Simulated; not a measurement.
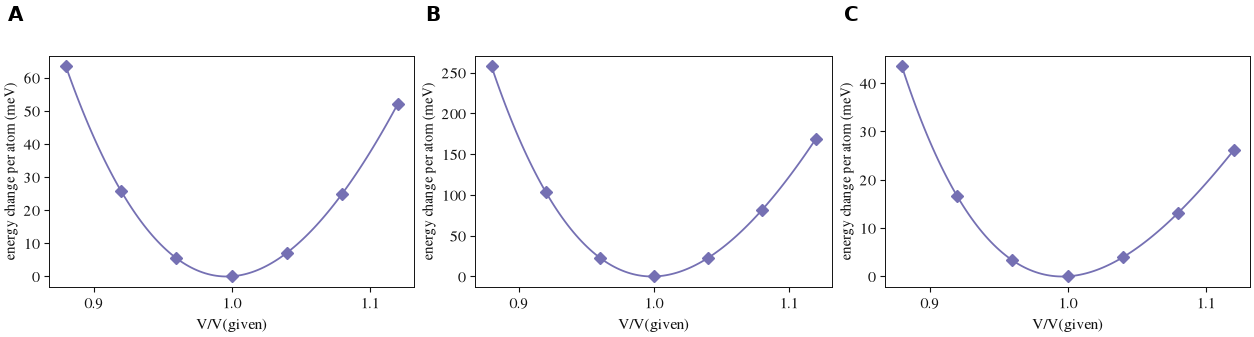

Each panel shows the energy change per atom against V/V(given) for one of these solids: Ba, Fd-3m (No. 227), 50.9 Å³/atom; Ru, P6_3/mmc (No. 194), 13.4 Å³/atom; Y, Im-3m (No. 229), 31.5 Å³/atom.

Method: plane-wave DFT, scalar-relativistic PAW made under PBE with cores redone for the functional, no dispersion; the given relaxed cell is scaled uniformly, energy at zero smearing counts from the unscaled cell, pressure at the given Fermi-Dirac smearing is positive in compression. Level: PBEsol, no spin polarisation.

Match the panels to the solids.

Answer. A is Y (energy change per atom from 0.00 meV to 63.41 meV, V0 31.35 Å³/atom, B0 40.5 GPa); B is Ru (energy change per atom from 0 meV to 257 meV, V0 13.36 Å³/atom, B0 342 GPa); C is Ba (energy change per atom from 0.00 meV to 43.44 meV, V0 50.7 Å³/atom, B0 14.6 GPa).

Timing: 21 timed runs behind this (PBEsol equation of state) took 0.78 to 4.3 s of wall time each (median 1.3 s), on 2 threads of Arm Neoverse V1 (where recorded). Some hosts were shared, and the program was a development build.
